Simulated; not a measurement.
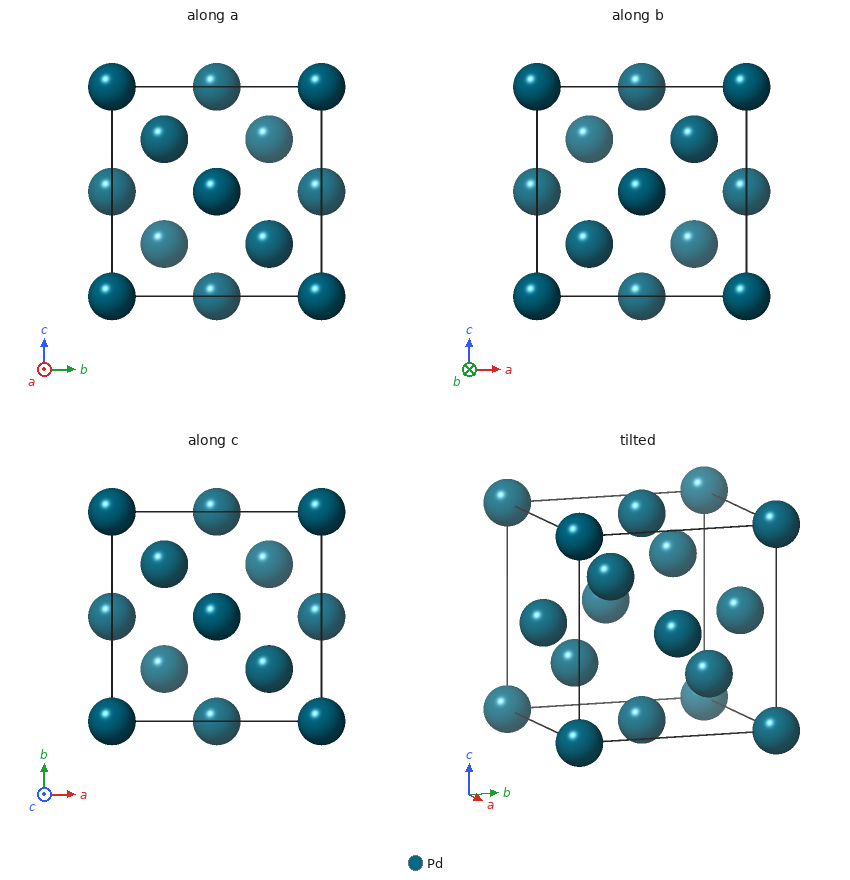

An orthographic spheres-only view of the structure, along the a axis, along the b axis, along the c axis and slightly off an axis. Lines trace the edges of the conventional unit cell.

Lattice parameters: a = 5.7323 Å, b = 5.7323 Å, c = 5.7323 Å, α = 90.000°, β = 90.000°, γ = 90.000°.

> Put the structure into a CIF with its space group and independent sites.

```cif
data_structure
_symmetry_space_group_name_H-M 'F d -3 m :1'
_symmetry_Int_Tables_number 227
_cell_length_a 5.7323
_cell_length_b 5.7323
_cell_length_c 5.7323
_cell_angle_alpha 90.000
_cell_angle_beta 90.000
_cell_angle_gamma 90.000
_cell_volume 188.36
loop_
_atom_site_label
_atom_site_type_symbol
_atom_site_symmetry_multiplicity
_atom_site_Wyckoff_symbol
_atom_site_fract_x
_atom_site_fract_y
_atom_site_fract_z
_atom_site_occupancy
Pd1 Pd 8 a 0.2500 0.7500 0.7500 1
```

The model was built from a structure type filled with this element by a generator (whether the element takes this form wasn't checked). Earlier steps of the study may have refined or changed the cell and positions. An electronic-structure calculation with the program was run on it.

The PBE equation of state behind this (2 atoms in its input) needed 4.3 s (wall time) on one thread of Intel Xeon Platinum 8259CL (Skylake/Cascade Lake). Command: `dft run input.yaml --threads 1 --pin off --max-ram 3584MiB --backend cpu --events-out ev --progress --plain --runs-dir out`. The host was shared, so the time is rough. The program was a development build.
